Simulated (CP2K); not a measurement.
**ZnO: 6 runs along one coordinate**

System: ZnO (Pm-3m, 2 atoms in the cell).
Method: Kohn-Sham DFT of a periodic cell, PBEsol, GTH-PBE with UZH-TZVP basis, no spin polarisation (CP2K 2026.2).

The 6 runs differ only in the geometry, by an even scaling of the cell at fixed fractional positions. The structure was built on a prototype by a generator; it need not be a known phase.

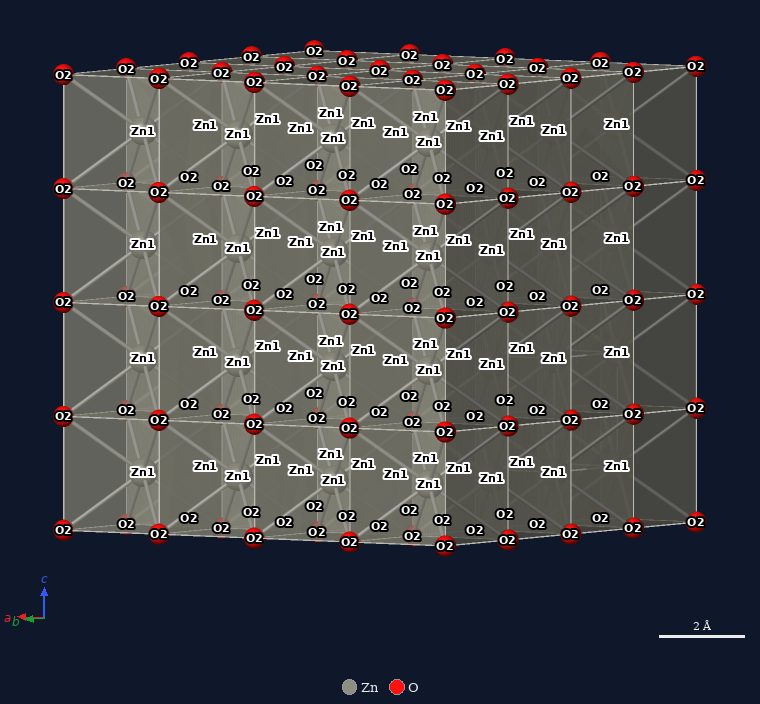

Figure 1. The structure of run 4 (polyhedral view of the cell of the calculation, repeated 3 × 3 × 3, seen at an oblique angle; polyhedra are completed across the faces of the cell; atoms are numbered from 1 in the order of the input). An atom can appear more than once, as a periodic image.

### Input of run 4
```
&GLOBAL
  PROJECT zno_eos
  RUN_TYPE ENERGY_FORCE
  PRINT_LEVEL LOW
&END GLOBAL
&FORCE_EVAL
  METHOD QS
  STRESS_TENSOR ANALYTICAL
  &DFT
    BASIS_SET_FILE_NAME BASIS_MOLOPT_UZH
    POTENTIAL_FILE_NAME POTENTIAL_UZH
    WFN_RESTART_FILE_NAME previous-RESTART.kp
    &MGRID
      CUTOFF 600
      REL_CUTOFF 60
      NGRIDS 4
    &END MGRID
    &QS
      METHOD GPW
      EPS_DEFAULT 1.0E-9
    &END QS
    &KPOINTS
      SCHEME MONKHORST-PACK 10 10 10
      GAMMA_CENTERED T
      SYMMETRY T
      SYMMETRY_BACKEND SPGLIB
    &END KPOINTS
    &SCF
      SCF_GUESS RESTART
      EPS_SCF 1.0E-6
      MAX_SCF 100
      ADDED_MOS 10
      CHOLESKY OFF
      EPS_EIGVAL 1.0E-7
      &DIAGONALIZATION ON
        ALGORITHM STANDARD
      &END DIAGONALIZATION
      &MIXING ON
        METHOD BROYDEN_MIXING
        ALPHA 0.4
        BETA 1.5
        NBUFFER 8
      &END MIXING
      &SMEAR ON
        METHOD FERMI_DIRAC
        ELECTRONIC_TEMPERATURE 580.23
      &END SMEAR
    &END SCF
    &XC
      &XC_FUNCTIONAL
        &GGA_X_PBE_SOL
        &END GGA_X_PBE_SOL
        &GGA_C_PBE_SOL
        &END GGA_C_PBE_SOL
      &END XC_FUNCTIONAL
    &END XC
    &PRINT
      &KPOINTS ON
      &END KPOINTS
      &MULLIKEN ON
      &END MULLIKEN
      &MO ON
        ENERGIES T
        OCCUPATION_NUMBERS T
        &EACH
          QS_SCF 0
        &END EACH
        ADD_LAST NUMERIC
      &END MO
    &END PRINT
  &END DFT
  &SUBSYS
    &CELL
      A 2.7060132341 0.0000000000 0.0000000000
      B 0.0000000000 2.7060132341 0.0000000000
      C 0.0000000000 0.0000000000 2.7060132341
      PERIODIC XYZ
    &END CELL
    &COORD
      SCALED
      Zn  0.0000000000 0.0000000000 0.0000000000
      O   0.5000000000 0.5000000000 0.5000000000
    &END COORD
    &KIND Zn
      BASIS_SET TZVP-MOLOPT-PBE-GTH-q12
      POTENTIAL GTH-PBE-q12
    &END KIND
    &KIND O
      BASIS_SET TZVP-MOLOPT-PBE-GTH-q6
      POTENTIAL GTH-PBE-q6
    &END KIND
    &PRINT
      &ATOMIC_COORDINATES ON
      &END ATOMIC_COORDINATES
      &CELL ON
      &END CELL
    &END PRINT
  &END SUBSYS
  &PRINT
    &FORCES ON
    &END FORCES
    &STRESS_TENSOR ON
    &END STRESS_TENSOR
  &END PRINT
&END FORCE_EVAL
```

Command:
```bash
OMP_NUM_THREADS=1 cp2k.psmp -i zno_eos.inp -o zno_eos.out
```

Run 5 differs from it as follows:
```diff
-      A 2.7060132341 0.0000000000 0.0000000000
-      B 0.0000000000 2.7060132341 0.0000000000
-      C 0.0000000000 0.0000000000 2.7060132341
+      A 2.7235852409 0.0000000000 0.0000000000
+      B 0.0000000000 2.7235852409 0.0000000000
+      C 0.0000000000 0.0000000000 2.7235852409
```

### Results, with one run withheld

```tsv
run	volume per atom (Å³)	free energy per atom, from the lowest run given (meV)	pressure (GPa)
1	9.130	3.15	4.67
2	9.325	0.00	0.59
3	9.519	1.52	−3.03
4	9.907	16.53	−9.11
5	10.102	?	?
6	10.296	44.94	−13.98
```

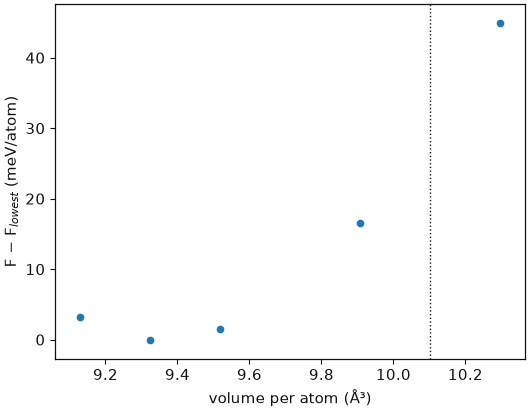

Figure 2. Free energy per atom of the runs given; the dotted line marks run 5.

Estimate the energy of run 5 from the others.

A cubic polynomial in V^(−2/3) (the Birch–Murnaghan form), fitted to the 5 runs given, misses them by under 0.01 meV per atom. With x = V^(−2/3) − 0.22107 Å⁻², it reads F = 3.9922 − 1940.4 x + 2.3192e+05 x² + 1.9743e+05 x³ (meV per atom). At run 5 it gives 29.28 meV per atom, and the run itself gives 29.35. The slope of the fit gives a pressure −dF/dV of −11.75 GPa there, and the run prints −11.73 GPa. The fit has its minimum at 9.355 Å³ per atom, where V d²F/dV² gives 181 GPa: the bulk modulus at this level, since symmetry fixes the shape and the positions.

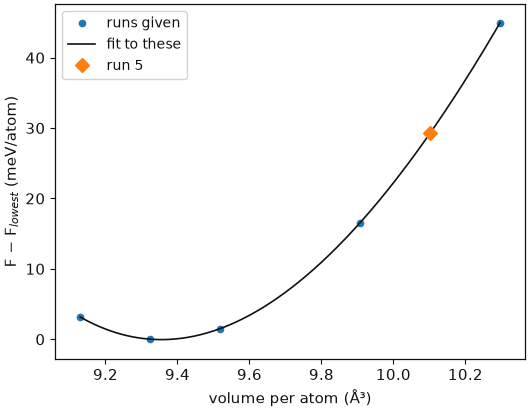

Figure 3. The fit and the withheld run.

### Some lines of the output (run 5)
```
[...]
 CELL| Volume [angstrom^3]:                                            20.203328
 CELL_REF| Volume [angstrom^3]:                                        20.203328
                        Smear method:                                FERMI_DIRAC
  Step     Update method      Time    Convergence         Total energy    Change
  Fermi energy:                                                 0.21228426100893
  Total energy:                                               -76.39153736917075
  Total energy (extrapolated to T->0):                        -76.39151060478461
 MO| E(Fermi):            0.212284 a.u.          5.776549 eV
```

Run times: 6 timed runs behind this (PBEsol single point; inputs of 2 atoms) took 87 s to 3.7 min of wall time each (median 2.9 min), on one thread of Arm Neoverse V2. The hosts were shared with other jobs.
